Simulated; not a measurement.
Consider Th11N15 (cell with a defect).

Input

```
crystal:
  lattice:
    - [-7.7076391099, 0.0, 0.0]
    - [-3.8538195549, -6.6750112723, -1.2e-09]
    - [-3.8538195549, -2.2250037591, 8.9738331539]
  atoms:
    - { symbol: Th, position: [0.0, 0.5, 0.0] }
    - { symbol: Th, position: [0.5, 0.0, 0.0] }
    - { symbol: Th, position: [0.0, 0.0, 0.0] }
    - { symbol: Th, position: [0.2776873631, 0.2776873631, 0.6669379108] }
    - { symbol: Th, position: [0.7776873631, 0.2776873631, 0.6669379108] }
    - { symbol: Th, position: [0.2776873631, 0.7776873631, 0.6669379108] }
    - { symbol: Th, position: [0.7776873631, 0.7776873631, 0.6669379108] }
    - { symbol: Th, position: [0.7223126369, 0.7223126369, 0.3330620892] }
    - { symbol: Th, position: [0.2223126369, 0.7223126369, 0.3330620892] }
    - { symbol: Th, position: [0.7223126369, 0.2223126369, 0.3330620892] }
    - { symbol: Th, position: [0.2223126369, 0.2223126369, 0.3330620892] }
    - { symbol: "N", position: [0.3676031031, 0.3676031031, 0.3971906907] }
    - { symbol: "N", position: [0.8676031031, 0.3676031031, 0.3971906907] }
    - { symbol: "N", position: [0.3676031031, 0.8676031031, 0.3971906907] }
    - { symbol: "N", position: [0.8676031031, 0.8676031031, 0.3971906907] }
    - { symbol: "N", position: [0.6323968969, 0.6323968969, 0.6028093093] }
    - { symbol: "N", position: [0.1323968969, 0.6323968969, 0.6028093093] }
    - { symbol: "N", position: [0.6323968969, 0.1323968969, 0.6028093093] }
    - { symbol: "N", position: [0.1323968969, 0.1323968969, 0.6028093093] }
    - { symbol: "N", position: [0.1229863169, 0.1229863169, 0.1310410494] }
    - { symbol: "N", position: [0.1267482074, 0.6250458785, 0.1274453953], spin: 0.2 }
    - { symbol: "N", position: [0.620637989, 0.6221961031, 0.1331806825], spin: 0.2 }
    - { symbol: "N", position: [0.8770136831, 0.8770136831, 0.8689589506] }
    - { symbol: "N", position: [0.3737839914, 0.8844717766, 0.8660647327], spin: 0.2 }
    - { symbol: "N", position: [0.8834799862, 0.3770816169, 0.8738519451], spin: 0.2 }
    - { symbol: "N", position: [0.3760074978, 0.3823397412, 0.8686956744], spin: 0.2 }
  host:
    lattice:
      - [1.9269097775, 1.1125018771, 8.9738331545]
      - [-1.9269097775, 1.1125018771, 8.9738331545]
      - [0.0, -2.2250037591, 8.9738331539]
    atoms:
      - { symbol: Th, position: [0.0, 0.0, 0.0] }
      - { symbol: Th, position: [0.2223126369, 0.2223126369, 0.2223126369] }
      - { symbol: Th, position: [0.7776873631, 0.7776873631, 0.7776873631] }
      - { symbol: "N", position: [0.1323968969, 0.1323968969, 0.1323968969] }
      - { symbol: "N", position: [0.8676031031, 0.8676031031, 0.8676031031] }
      - { symbol: "N", position: [0.3770136831, 0.3770136831, 0.3770136831] }
      - { symbol: "N", position: [0.6229863169, 0.6229863169, 0.6229863169] }
basis:
  ecutwfc: 420
  xc_grid: 2
kpoints:
  mp_grid: { grid: [2, 2, 2], shift: [0.0, 0.0, 0.0] }
hamiltonian:
  xc: pbesol
scf:
  occupations: { method: gaussian, width: 0.02 }
  lower_state_search: "off"
output:
  forces: true
  stress: false
  eigenvalues: true
  populations: true
  charged_corrections: { defect_position: [0.5, 0.5, 0.0] }
  write_density: true
  write_potential: true
  elf: true
  volumetric_format: npy
magnetization:
  spin_polarized: true
relax:
  adjacent_minimum: "off"
  f_tol: 0.03
  max_steps: 40
```

Launched as:

```sh
dft run input.yaml --threads 8 --pin off --max-ram 14336MiB --backend cpu --events-out ev --progress --plain --runs-dir out
```

The fields are those of the relaxed geometry.

The program warned that a starting moment wasn't kept; spin-polarised, but the moments vanished.

These are results of DFT PBEsol, scalar-relativistic, plane waves, PAW, not measurements.

Question: What will maps of the valence pseudo-density and electron localisation function show?

Answer: Th–N (2.29 Å): ρ at the midpoint is about 0.71 e/Å³; the ELF peaks at about 0.80 in the valence shell of N, 0.6 Å from its nucleus, and drops to about 0.35 between the two atoms.
Th–N (2.34 Å): the density is about 0.64 e/Å³ at the midpoint; the ELF peaks at about 0.80 in the valence shell of N, 0.6 Å from its nucleus, and drops to about 0.30 between the two atoms.
Th–N (2.37 Å): ρ at the midpoint is about 0.61 e/Å³; the ELF peaks at about 0.80 in the valence shell of N, 0.6 Å from its nucleus, and drops to about 0.30 between the two atoms: no shared electron pair shows on this line.
Th–N (2.43 Å): ρ is about 0.56 e/Å³ halfway, with its minimum of 0.5 e/Å³ about 1.3 Å from Th; the ELF peaks at about 0.80 in the valence shell of N, 0.6 Å from its nucleus, and drops to about 0.30 between the two atoms (no shared electron pair shows on this line).

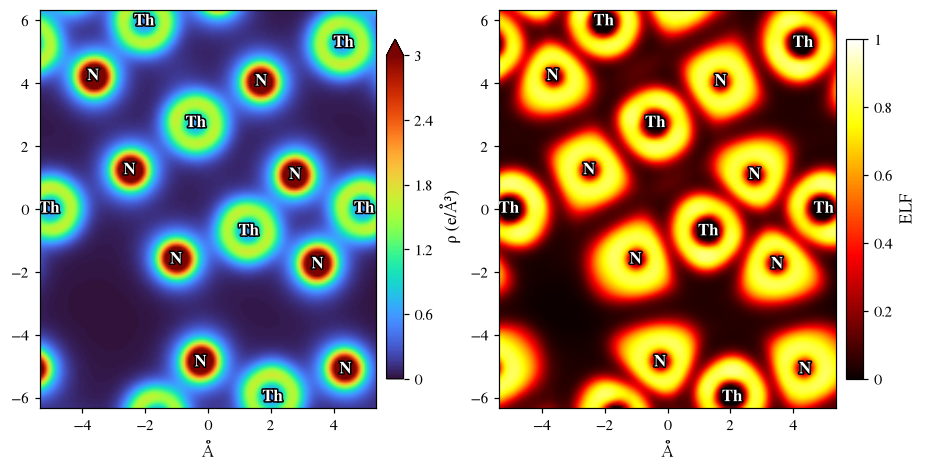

Computed valence pseudo-density and electron localisation function on the (11̄0) plane of the calculation cell, in this order. 

Cost: the PBEsol relaxation behind this (26 atoms in its input) needed 2 min of wall time on 8 threads of Intel Xeon Platinum 8259CL (Skylake/Cascade Lake). The machine was shared, so the time is rough. The program was a development build.
